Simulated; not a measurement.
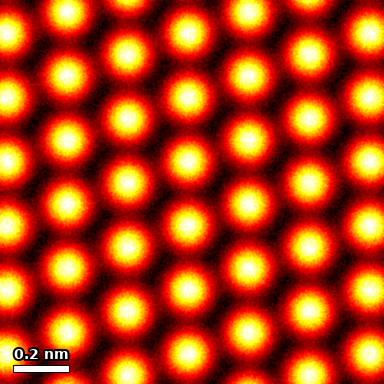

Z-contrast image of a crystal. The image is simulated as a sum over atoms of Z^1.7, blurred by a 1.30 Å probe (no channelling). The display is stretched by a gamma of 0.8; percentages refer to the linear signal. Shot noise was added.

What two-dimensional lattice does the image show, and how large is its cell?

Answer. The pattern repeats on a centred rectangular net of 2.7 × 3.8 Å.

What is the plane group of the image?

Answer. c2mm: perpendicular mirror lines on a centred net, with further twofold points between them.

How many columns does the smallest repeating cell hold, and how many levels of brightness?

Answer. 1 column in the primitive cell of 5.2 Å², all of one brightness.

The crystal is Os (Fm-3m, No. 225) seen along [110]. Atomic positions: the geometry relaxed with DFT PBEsol, scalar-relativistic, plane waves, PAW; the starting structure was generated, so it need not be a known form of this composition.

Timing: the PBEsol cell relaxation behind this needed 17 s of wall time on one thread (processor not recorded). The program was a development build.
